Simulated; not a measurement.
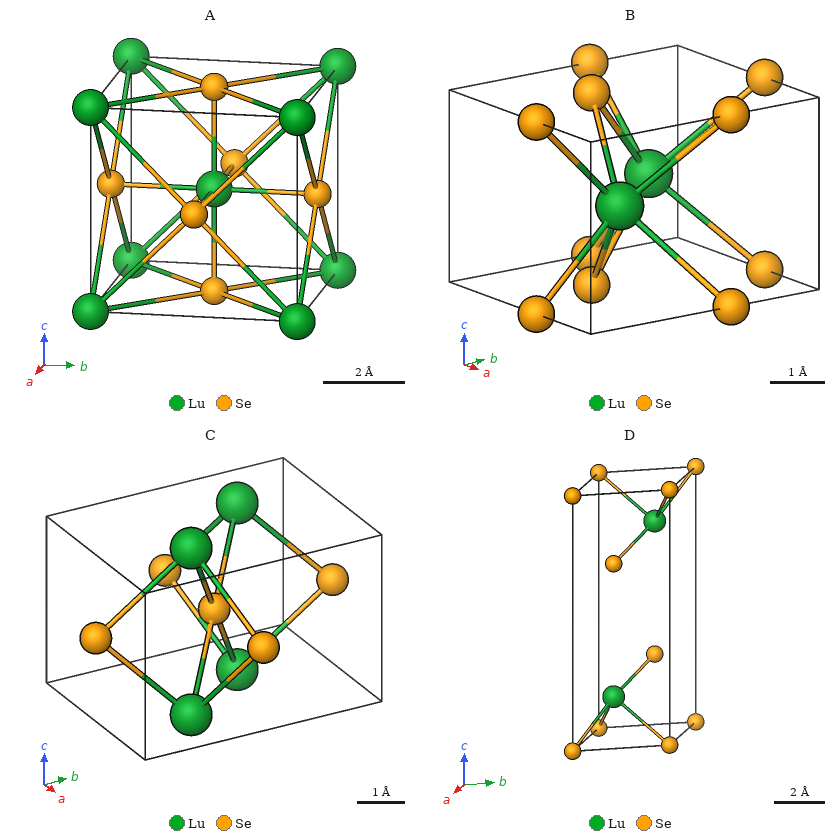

Four structures of Lu2Se3, each relaxed to rest (conventional cells in solid outline, small ones repeated, each panel with its own scale). Method: DFT PBE, scalar-relativistic, plane waves, PAW, without spin polarisation.

### Name the structure in each panel.

A: 5 atoms a cell on a primitive cubic lattice, Pm-3m; B: 5 atoms a cell on a primitive hexagonal lattice, P-62m; C: 5 atoms a cell on a primitive hexagonal lattice, P6/mmm; D: 5 atoms a cell on a primitive hexagonal lattice, P-3m1.

### Rank them by energy, lowest first.

D, then B (+99 meV/atom), C (+133 meV/atom) and A (+858 meV/atom), energies at zero smearing.

### Collect the results in a table.

| panel | structure | E − E(lowest) (meV/atom) | volume (Å³/atom) | gap (eV) |
| --- | --- | --- | --- | --- |
| D | P-3m1 | 0 | 30.1 | 1.94 |
| B | P-62m | 99 | 30.5 | 1.23 |
| C | P6/mmm | 133 | 34.4 | metal |
| A | Pm-3m | 858 | 28.9 | metal |

Some of these may be structure types tried for this composition rather than known phases, and the most stable form need not be among them. Gaps are taken on the k-mesh, the band path or extra points of each run.

Timing: 4 timed runs behind this (PBE cell relaxation; inputs of 5 atoms) needed 69 s to 2.8 min of wall time each, on one thread of Intel Xeon Platinum 8375C (Ice Lake) or Intel Xeon Platinum 8488C (Sapphire Rapids). The hosts were shared, and the program was a development build.
